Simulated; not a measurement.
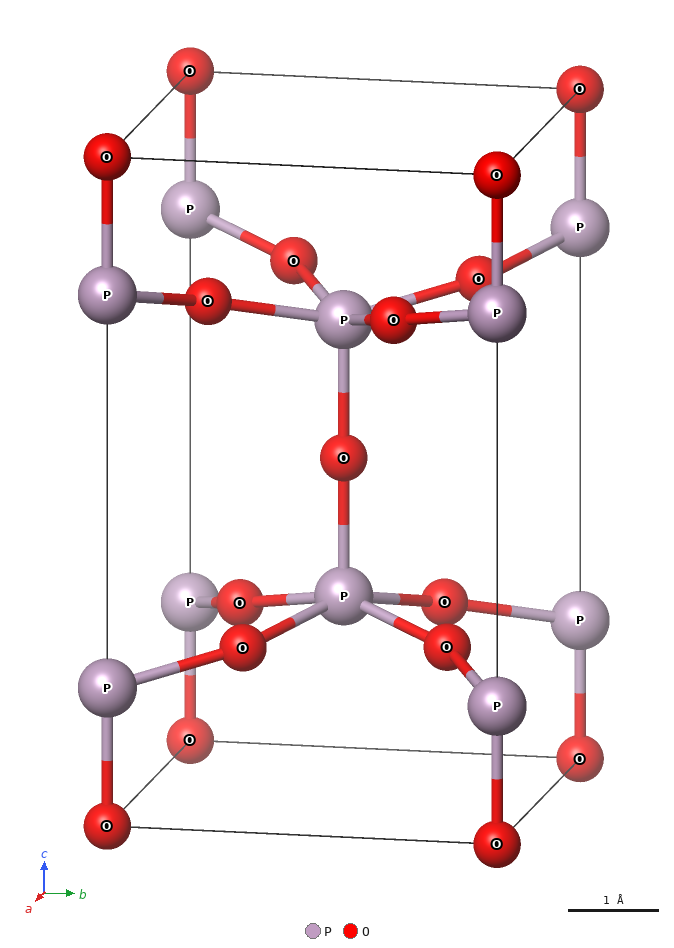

The image is a ball-and-stick drawing of a crystal, viewed slightly off an axis. The wireframe shows the conventional unit cell. Cell: a = 4.46 Å, b = 4.46 Å, c = 7.68 Å, α = 90.00°, β = 90.00°, γ = 90.00°.

The initial geometry was a structure type filled with these elements by a generator (whether the compound takes this form wasn't checked). Earlier steps of the study may have refined or changed the cell and positions. It was run through an electronic-structure code as a DFT input.

> State composition, symmetry and coordination.

The structure is one of P2O5. Space group: I422 (No. 97). Lattice: body-centred tetragonal. One cell contains 4 P, 10 O, 14 atoms in all. Around each P lie five O at about 1.6 to 1.7 Å. The coordination shell of O holds two P at about 1.6 to 1.7 Å. The bonds build a three-dimensional framework.

The numbers come from an electronic-structure code, DFT PBE, scalar-relativistic, plane waves, PAW, using a 420 eV plane-wave basis, k-points about 0.25 Å⁻¹ apart, Gaussian smearing of 0.02 eV, no spin polarisation.

> Is the electronic structure metallic or gapped?

A semiconductor at this level, with a gap of 2.61 eV, indirect.

> What net charge does each kind of atom have (Bader)?

P +3.70 e; O -1.57 to -1.46 e.

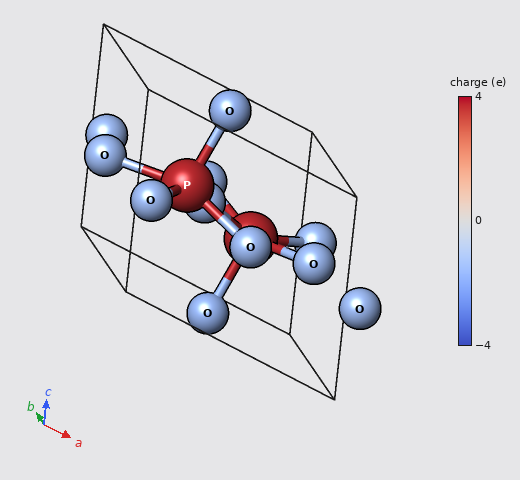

The atoms coloured by those charges. The run's cell of 7 atoms is drawn in a reduced setting, so axes and origin can differ from the first picture.

> Does this geometry sit at a stationary point of the energy?

Yes. All forces vanish to within 0.01 eV/Å. The pressure is 0.0 GPa, close to zero.

Timing: the PBE single point behind this (7 atoms in its input) took 2.7 min (wall time) on one thread of Arm Neoverse V1, with a peak memory of 0.5 GiB. The command was `dft run input.yaml --threads 1 --pin off --max-ram 2560MiB --backend cpu --events-out ev --progress --plain --runs-dir out`. The host was shared with other jobs. The program was a development build.
